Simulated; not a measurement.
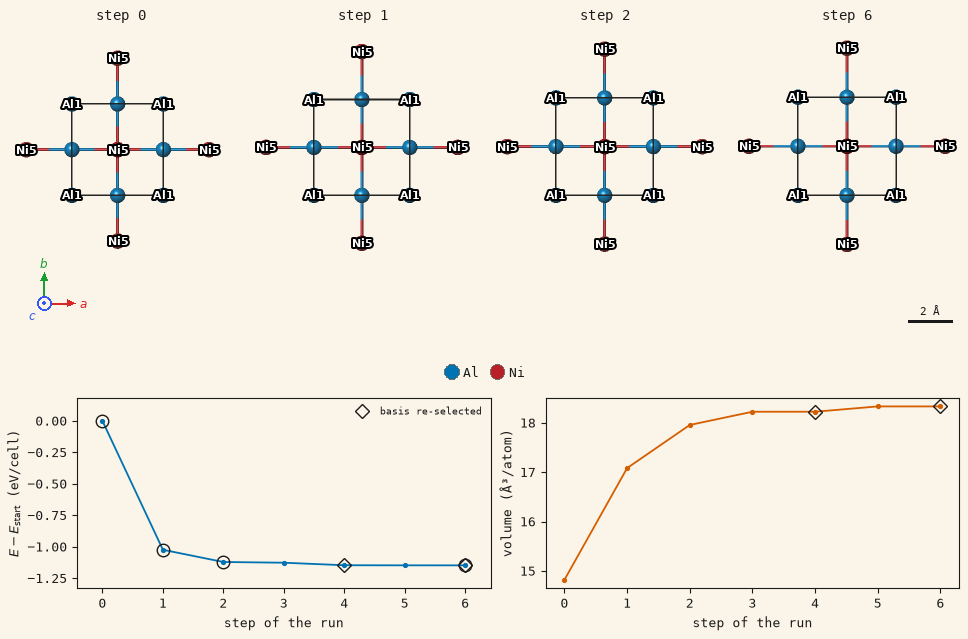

Frames of a relaxation of solid Al₄Ni (a generated structure, set up in Pm-3m) (coarse preliminary run), marked on the history of the run. The picture is a ball-and-stick view of the cell of the calculation, seen along the c axis.

All numbers below come from DFT PBE, scalar-relativistic, plane waves, PAW.

The input:
```yaml
crystal:
  lattice:
    - [4.20020007, 0.0, 0.0]
    - [0.0, 4.20020007, 0.0]
    - [0.0, 0.0, 4.20020007]
  atoms:
    - { symbol: Al, position: [0.0, 0.0, 0.0] }
    - { symbol: Al, position: [0.5, 0.5, 0.0] }
    - { symbol: Al, position: [0.5, 0.0, 0.5] }
    - { symbol: Al, position: [0.0, 0.5, 0.5] }
    - { symbol: Ni, position: [0.5, 0.5, 0.5], spin: 2.0 }
basis:
  ecutwfc: 420
kpoints:
  mp_grid: { grid: [4, 4, 4] }
hamiltonian:
  xc: pbe
scf:
  occupations: { method: gaussian, width: 0.1 }
  lower_state_search: "off"
output:
  forces: true
  stress: true
  eigenvalues: true
  populations: true
magnetization:
  spin_polarized: true
relax:
  adjacent_minimum: "off"
  f_tol: 0.04
  max_steps: 70
  cell: { stress_tol: 0.4 }
```

Run as
```bash
dft run input.yaml --threads 1 --pin off --max-ram 2560MiB --backend cpu --events-out ev --progress --plain --runs-dir out
```

Describe the path.

Answer. After 4 accepted moves (6 points after the start) the energy has fallen by 1.148 eV per cell of the calculation. All forces vanish by symmetry, so only the cell relaxes. The pressure goes from 25.03 to 0.04 GPa. The SCF was repeated twice at an unchanged geometry on a basis and grid sized afresh for the cell, which shifted the energy by 20.1 meV per cell of the calculation at most. The atoms keep their places relative to the cell (all moves are under 0.005 Å). The drawn cell changes as follows: a = b = c 4.200 → 4.509 Å (+7.3 %); the volume changes by +23.7 %. Among the contacts that change: Al2–Ni5 2.100 → 2.254 Å. The space group stays Pm-3m (No. 221). The program noted that the starting moments weren't kept. Energy changes below include the shifts from bases selected anew. From step 0 to 1: volume +15.3 %, energy −1.024 eV per cell of the calculation. From step 1 to 2: volume +5.1 %, energy −97.1 meV per cell of the calculation. From step 2 to 6: volume +2.1 %, energy −26.6 meV per cell of the calculation.

Limits of the set-up: the k-point mesh may be coarse for a cell with partly filled bands.

Run time: the PBE cell relaxation behind this (5 atoms in its input) took 39 s (wall time) on one thread of Arm Neoverse N1, with a peak memory of 0.34 GiB. The host was shared with other jobs. The program was a development build.
